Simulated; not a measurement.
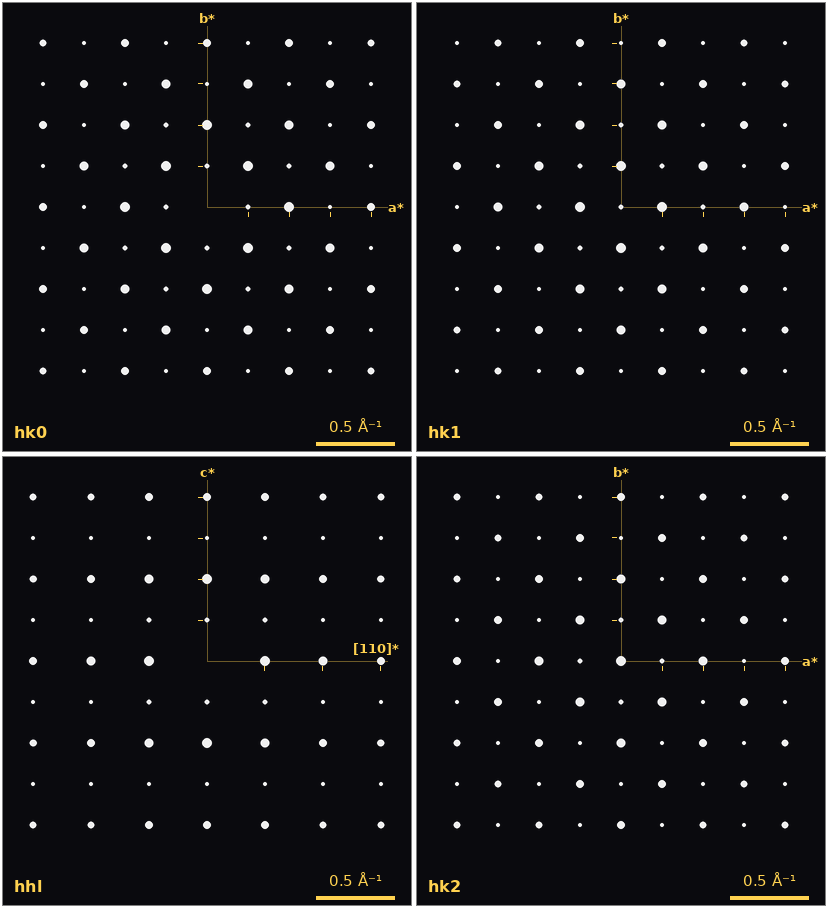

Simulated precession-type sections (X-rays; kinematic intensities, B = 0.5 Å²). The ticks mark integer indices of the conventional cell.

Read the reciprocal cell and give the direct cell.

Answer. a* = 0.263, b* = 0.263, c* = 0.263 Å⁻¹; the cell is cubic with a = 3.80 Å.

Which reflection conditions do the layers show?

Answer. Reflections are present only under these conditions. hkl: no condition; hk0: no condition; hhl: no condition; h00: no condition. The lattice is primitive (P).

Which space groups fit?

Answer. The intensities have Laue symmetry m-3m (the hk0 layer shows 4mm, hk1 shows 4mm). With these conditions the candidates are P432 (No. 207), P-43m (No. 215), Pm-3m (No. 221). Diffraction geometry alone does not choose among them; the structure has Pm-3m. The compound is GdBi. Structure: the input geometry of an electronic-structure calculation (not necessarily at equilibrium); the starting structure was generated, so it need not be a known form of this composition.

Timing: the PBEsol single point behind this (2 atoms in its input) needed 6 s of wall time on 4 threads (processor not recorded). The program was a development build.
